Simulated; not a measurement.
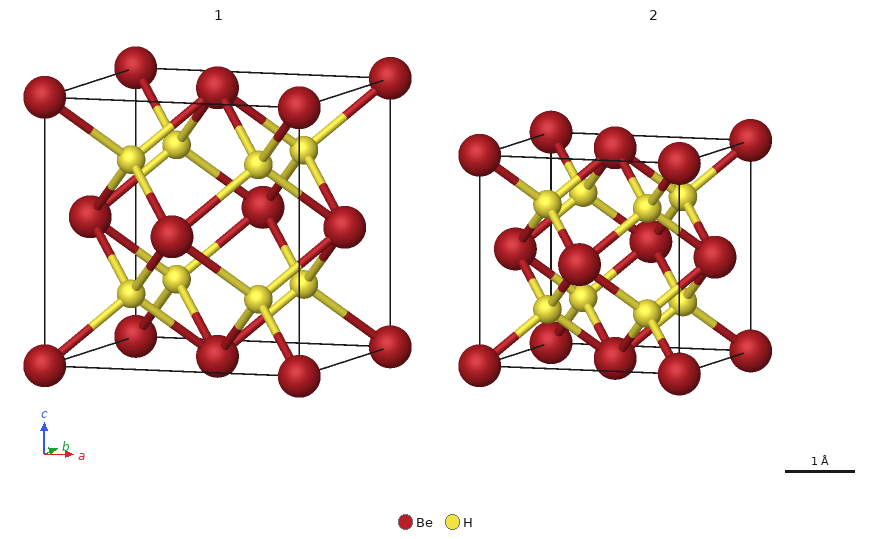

Two geometries of solid BeH2 (built on the fluorite type), drawn at one scale. One is the start of a relaxation, the other its converged end. The picture is a ball-and-stick view of the conventional cell (4 times the calculation's cell), seen slightly off an axis. Lengths and directions refer to the drawn axes.

Theory: DFT, PBE, plane waves, PAW. (plane-wave cutoff 420 eV; k-point mesh 12 × 12 × 12; occupations fermi dirac; smearing width 0.02 eV; no spin polarisation; cell and atoms relaxed; force threshold 0.005 eV/Å)

> Which one is relaxed?

Structure 1 is the relaxed one. The atoms keep their places relative to the cell (all moves are under 0.005 Å). The drawn cell changes as follows: a = b = c 3.103 → 3.957 Å (+27.5 %); the volume changes by +107.5 %. Some distances before and after: Be–H 1.344 → 1.714 Å. The space group stays Fm-3m (No. 225). After 9 accepted moves (11 points after the start) the energy has fallen by 1078 meV per atom. All forces vanish by symmetry, so only the cell relaxes. Pressure: 218.66 GPa at the start and 0.03 GPa at the end. At 2 points the geometry stayed and the basis and grid were re-selected for the new cell (energy shift of 34.2 meV per atom at most each time). Cost: 4.1 s on 2 threads of Arm Neoverse V1, on a shared host, peak memory 0.26 GiB.
